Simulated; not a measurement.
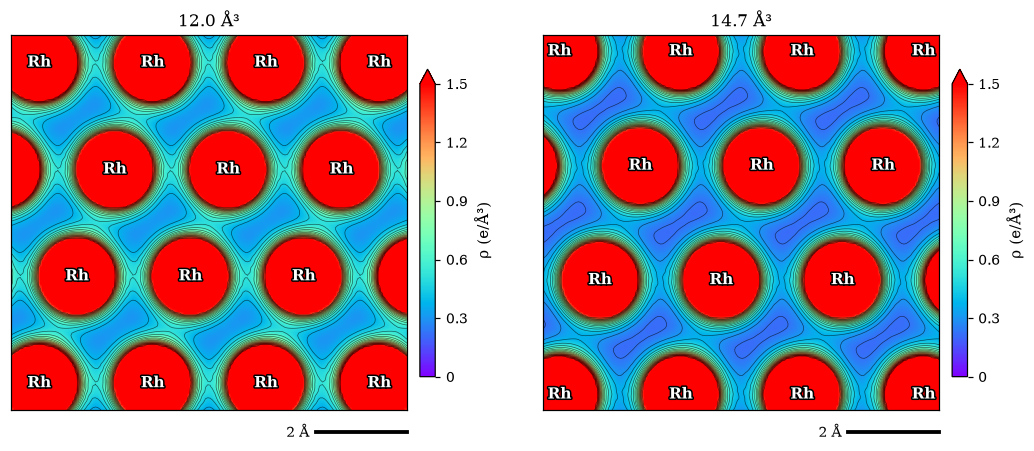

Rh. The valence charge density (pseudo) of cells scaled evenly to different volumes (given per atom above each panel), on the (011̄) plane of each (indices in the axes of the cell below), at one length scale and on one colour scale.

A generated structure, not necessarily the stable one; computed without spin polarisation.

Theory: DFT, LDA (PW92), plane waves (420 eV) with PAW, scalar-relativistic.

The largest cell:

```xyz
1
Lattice="-1.5433 1.5433 1.5433 1.5433 -1.5433 1.5433 1.5433 1.5433 -1.5433" Properties=species:S:1:pos:R:3 pbc="T T T"
Rh    0.0000    0.0000    0.0000
```

| volume (Å³/atom) | Rh–Rh contact in the plane (Å) | ρ at its midpoint (e/Å³) | pressure (GPa) | 
| --- | --- | --- | --- |
| 11.98 | 2.497 | 0.527 | 50.6 | 
| 13.07 | 2.570 | ? | ? | 
| 14.70 | 2.673 | 0.361 | −18.2 | 

### What values belong in the row with question marks?

Over the known rows ln ρ falls by 2.15 per Å of Rh–Rh distance (the line through the two), which gives 0.450 e/Å³ at 2.570 Å; the calculation gives 0.459 e/Å³. For the pressure, a straight line in volume between the neighbouring rows gives 23.0 GPa; the calculation gives 13.0, lower because pressure rises ever faster on compression.

Cost: 3 timed runs behind this took 1.2 to 1.7 s of wall time each, on 2 threads (processor not recorded). The program was a development build.
